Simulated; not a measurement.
System: NiO, space group P1, 4 atoms in the cell.

```cif
data_structure
_symmetry_space_group_name_H-M 'P1'
_symmetry_Int_Tables_number 1
_cell_length_a 2.9797
_cell_length_b 2.9968
_cell_length_c 4.2439
_cell_angle_alpha 90.381
_cell_angle_beta 90.755
_cell_angle_gamma 90.594
_cell_volume 37.89
loop_
_atom_site_label
_atom_site_type_symbol
_atom_site_symmetry_multiplicity
_atom_site_Wyckoff_symbol
_atom_site_fract_x
_atom_site_fract_y
_atom_site_fract_z
_atom_site_occupancy
Ni1 Ni 1 a 0.98657 0.98815 0.00656 1
Ni2 Ni 1 a 0.54044 0.53596 0.49961 1
O1 O 1 a 0.99540 0.00701 0.52401 1
O2 O 1 a 0.50570 0.45901 0.00726 1
```

Computed with an electronic-structure code: DFT with PBE, PAW plane waves, spin-orbit coupling, U = 7.78 eV, J = 0.99 eV on Ni d, 6×6×4 k mesh, 420 eV cutoff.

Predict the main features of the density of states.

There is a gap; over the k points computed it is 2.75 eV. By projected weight, the top eV of the valence band is O 2p (90 %); the bottom eV of the conduction band is Ni 3d (85 %). The gap is of charge-transfer type, from anion p to metal d states. The upper group of valence states starts about 8.2 eV under the valence-band top, with a gap beneath it; it holds about 28 electrons a cell. Over the range shown, the centre of the Ni 3d weight lies 3.8 eV below the valence-band top, and about 80 % of the shell is filled.

Gaps of Fe, Co and Ni magnets come out somewhat low on these PAW datasets. The run is magnetic, with a net spin moment of 3.9 μB a cell, so time reversal doesn't pair the spinor levels. The atoms aren't at rest in this cell (largest force 1.6 eV/Å), so the relaxed material can differ. The cell is at 9 GPa in this functional.

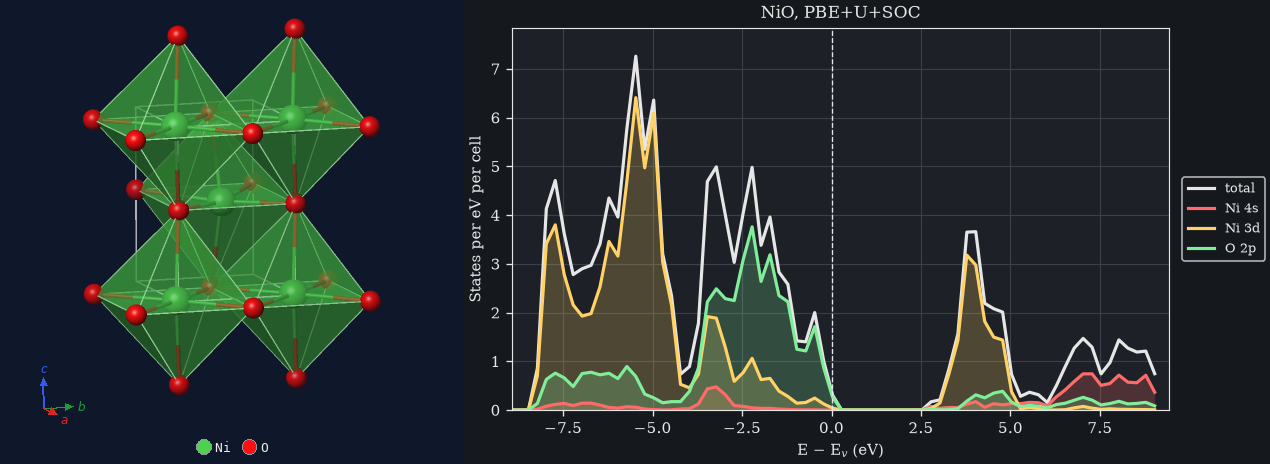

Density of states, beside the structure. Energies are counted from the top of the valence band. The partial curves are projected on Löwdin-orthogonalised atomic shells.

Timing: the run behind this (4 atoms in its input) needed 2.7 min on 2 threads (processor not recorded). The command was `dft run input.yaml --threads 2 --pin off --max-ram 5120MiB --backend cpu --events-out ev --progress --plain --runs-dir out`. The program was a development build.
